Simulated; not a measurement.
The calculation's input:

```
crystal:
  lattice:
    - [7.0028213824, 0.0, 0.0]
    - [-3.5014106912, 6.0646212153, 0.0]
    - [0.0, 0.0, 6.6481502]
  atoms:
    - { symbol: Al, position: [0.33363, 0.33363, 0.999409] }
    - { symbol: Al, position: [0.0, 0.66637, 0.999409] }
    - { symbol: Al, position: [0.66637, 0.0, 0.999409] }
    - { symbol: Al, position: [0.6666666667, 0.3333333333, 0.499946] }
    - { symbol: Al, position: [0.3333333333, 0.6666666667, 0.499946] }
    - { symbol: Ga, position: [0.0, 0.0, 0.500566] }
    - { symbol: As, position: [0.334138, 0.334138, 0.373778] }
    - { symbol: As, position: [0.0, 0.665862, 0.373778] }
    - { symbol: As, position: [0.665862, 0.0, 0.373778] }
    - { symbol: As, position: [0.6666666667, 0.3333333333, 0.873999] }
    - { symbol: As, position: [0.3333333333, 0.6666666667, 0.873999] }
    - { symbol: As, position: [0.0, 0.0, 0.875983] }
basis:
  ecutwfc: 500
kpoints:
  mp_grid: { grid: [6, 6, 4] }
  band_path:
    path:
      - [[0.0, 0.0, 0.0], [0.5, 0.0, 0.0], [0.33333333, 0.33333333, 0.0], [0.0, 0.0, 0.0], [0.0, 0.0, 0.5], [0.5, 0.0, 0.5], [0.33333333, 0.33333333, 0.5], [0.0, 0.0, 0.5]]
      - [[0.5, 0.0, 0.5], [0.5, 0.0, 0.0]]
      - [[0.33333333, 0.33333333, 0.5], [0.33333333, 0.33333333, 0.0], [0.33333333, 0.33333333, -0.5]]
    npoints: 10
hamiltonian:
  xc: r2scan
scf:
  occupations: { method: gaussian, width: 0.02 }
  n_extra_bands: 30
output:
  forces: true
  stress: true
  eigenvalues: true
  populations: true
  dos: { projected: true, de: 0.02, nscf_kmesh: { grid: [9, 9, 6] } }
  bader: false
  write_density: true
  write_potential: true
  elf: true
  volumetric_format: npy
```

Launched as:

```sh
dft run input.yaml --threads 4 --pin off --max-ram 8192MiB --backend cpu --events-out ev --progress --plain --runs-dir out
```

Below, planes, directions and counts refer to the conventional cell (a = 7.00 Å, b = 7.00 Å, c = 6.65 Å, α = 90.00°, β = 90.00°, γ = 120.00°).

Space group P31m; a structure generated by program, which may or may not match a known phase; computed pressure about −2 GPa in this cell.

These are results of an electronic-structure code, DFT r2SCAN, scalar-relativistic, plane waves, PAW, not measurements.

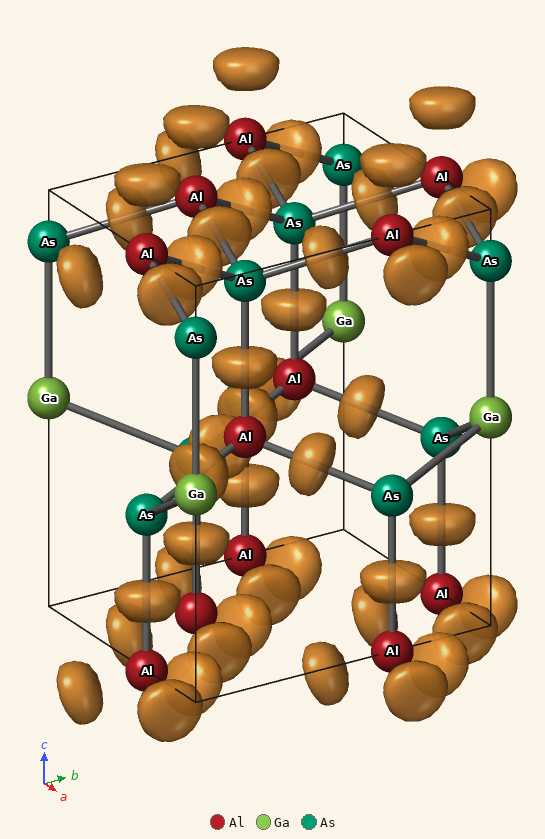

Al5GaAs6. Isosurface of the electron localisation function at 0.85 (orange), seen slightly off an axis. Core shells and regions of very low density are left out. Sticks mark near contacts.

Core electrons are frozen (PAW), and the valence fields are smoothed inside the atomic spheres.

### Where are the electrons localised?

At this value the surface marks out 20 regions between bonded Al–As atoms (shared pairs), counted in one cell of 12 atoms. Regions shared between cells count once.

Values along some short contacts:
Al–As (2.48 Å): the ELF is about 0.90 at the midpoint. Ga–As (2.49 Å): the ELF peaks at about 0.80 between the atoms (a covalent bond).

### Metal or insulator at this level of theory?

It is gapped, with a Kohn–Sham gap of 1.7 eV on the k-point mesh (the band edges may lie off the mesh, which would make the gap smaller).

Time and hardware: the r2SCAN single point behind this (12 atoms in its input) took 2 min of wall time on 4 threads of Intel Xeon Platinum 8259CL (Skylake/Cascade Lake), with a peak memory of 2.7 GiB. The host was shared, so the time is rough. The program was a development build.
